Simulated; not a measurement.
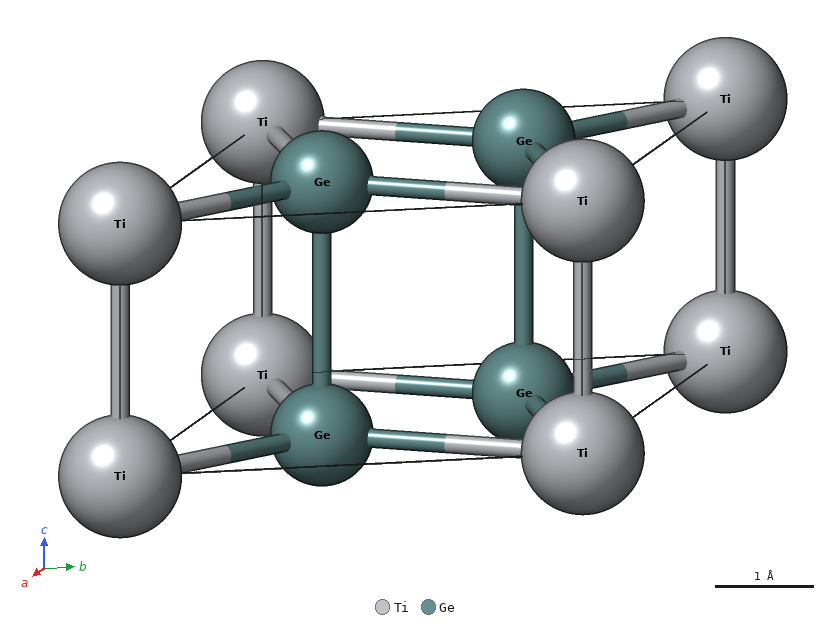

The image is a ball-and-stick drawing of a crystal, viewed slightly off an axis. One conventional unit cell is framed, with atoms on its boundary repeated. Cell: a = 4.86 Å, b = 4.86 Å, c = 2.66 Å, α = 90.00°, β = 90.00°, γ = 120.00°.

The structure comes from a random cell made by a generator, so it need not be a real form of the compound. Earlier steps of the study may have refined or changed the cell and positions. It was run through an electronic-structure code as a DFT input.

In words:

The compound is TiGe$_{2}$. The symmetry is that of P6/mmm (No. 191), on a primitive hexagonal lattice. In the cell are 1 Ti, 2 Ge, which makes 1 formula unit.

Level of theory and settings: DFT PBE, scalar-relativistic, plane waves, PAW, an energy cutoff of 420 eV, 12×12×18 k-mesh, Gaussian smearing of 0.1 eV, no spin polarisation.

Predict the gap.

A metal: bands cross the Fermi level.

What charge does Bader's analysis assign to each element?

Ti +0.80 e; Ge -0.40 e.

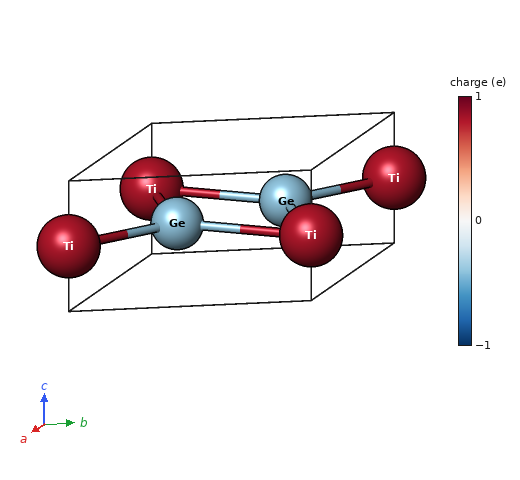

The atoms coloured by those charges. The run's cell of 3 atoms is drawn, so axes and origin can differ from the first picture.

Is the structure relaxed at this level of theory?

Yes. All forces vanish to within 0.01 eV/Å. The pressure is 0.0 GPa, close to zero.

Run time: the PBE single point behind this (3 atoms in its input) needed 47 s of wall time on one thread of Arm Neoverse V1, with a peak memory of 0.56 GiB. The command was `dft run input.yaml --threads 1 --pin off --max-ram 2048MiB --backend cpu --events-out ev --progress --plain --runs-dir out`. The host was shared with other jobs. The program was a development build.
